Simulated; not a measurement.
System: BaTi2PbO6.

The calculation's input:

```
crystal:
  lattice:
    - [3.9290556975, 0.0, 0.0]
    - [0.0, 7.8465756593, 0.0]
    - [0.0, 0.0, 4.2081900355]
  atoms:
    - { symbol: Pb, position: [0.5, 0.0, 0.3367440682] }
    - { symbol: Ti, position: [0.0, 0.7517772772, 0.8885639274] }
    - { symbol: O, position: [0.5, 0.7532980995, 0.955604192] }
    - { symbol: O, position: [0.0, 0.0, 0.9728786716] }
    - { symbol: O, position: [0.0, 0.7507820454, 0.4659792563] }
    - { symbol: Ba, position: [0.5, 0.5, 0.4112832055] }
    - { symbol: Ti, position: [0.0, 0.2482227228, 0.8885639274] }
    - { symbol: O, position: [0.5, 0.2467019005, 0.955604192] }
    - { symbol: O, position: [0.0, 0.5, 0.9388053233] }
    - { symbol: O, position: [0.0, 0.2492179546, 0.4659792563] }
kpoints:
  mp_grid: { grid: [6, 4, 6] }
  band_path:
    path:
      - [0.0, 0.0, 0.0]
      - [0.5, 0.0, 0.0]
      - [0.5, 0.5, 0.0]
      - [0.0, 0.5, 0.0]
      - [0.0, 0.0, 0.5]
      - [0.5, 0.0, 0.5]
      - [0.5, 0.5, 0.5]
      - [0.0, 0.5, 0.5]
      - [0.0, 0.0, 0.3333333333]
    npoints: 1
hamiltonian:
  xc: pbe
scf:
  occupations: { method: fixed }
  n_extra_bands: 12
magnetization:
  noncollinear: true
  spin_orbit: true
output:
  forces: true
  stress: true
  eigenvalues: true
  write_density: true
  write_potential: true
  elf: true
  volumetric_format: npy
```

Below, planes, directions and counts refer to the conventional cell (a = 3.93 Å, b = 7.85 Å, c = 4.21 Å, α = 90.00°, β = 90.00°, γ = 90.00°).

Space group Pmm2; a cell that goes back to a database of computed crystals (as listed there, or changed since), not necessarily the ambient phase; started from the tetragonal perovskite A host prototype, which need not be the ambient phase; computed pressure about 4 GPa in this cell.

These are results of DFT, PBE with spin-orbit coupling, plane waves, PAW, not measurements.

> What will maps of the valence pseudo-density and electron localisation function show?

Pb–O (2.51 Å): the density is about 0.31 e/Å³ at the midpoint; the ELF is about 0.15 at the midpoint: no shared electron pair shows on this line.
Ba–O (2.76 Å): the density is about 0.22 e/Å³ at the midpoint; the ELF is about 0.15 at the midpoint (a largely ionic contact).
Ba–O (3.03 Å): ρ is about 0.13 e/Å³ halfway; the ELF is about 0.10 at the midpoint; a largely ionic contact.

> Does the calculation give a band gap?

It is gapped, with a Kohn–Sham gap of 2.1 eV at the computed k-points, an upper bound to the gap of this method.

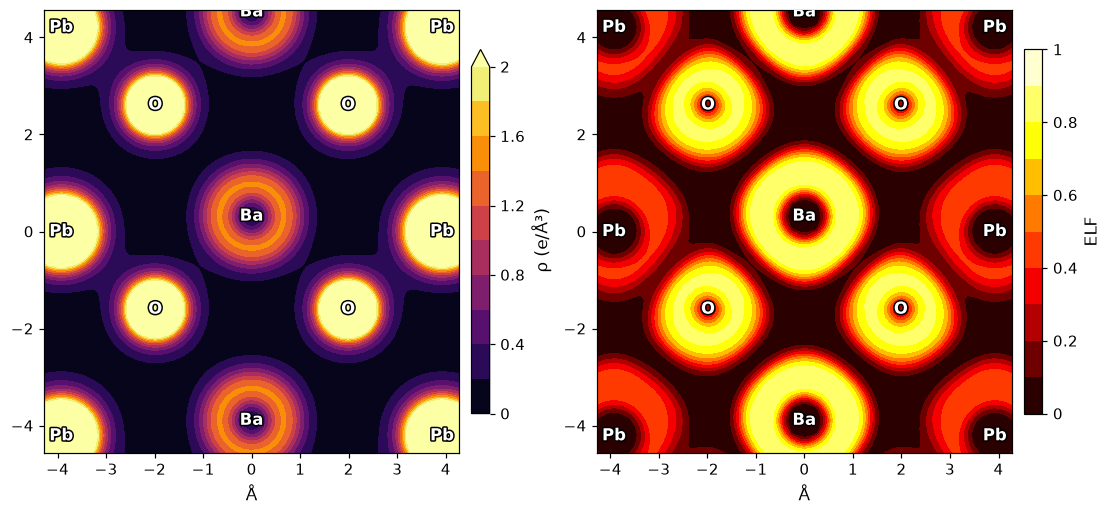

Computed valence pseudo-density and electron localisation function on the (100) plane of the conventional cell, in this order. 

In a PAW calculation such maps are meaningful between the atoms, not at the nuclei.

Timing: the run behind this (10 atoms in its input) took 13 s on one NVIDIA H100 GPU, with 2 threads of AMD EPYC 7R13 (Zen 3). The machine was shared, so the time is rough. The program was a development build.
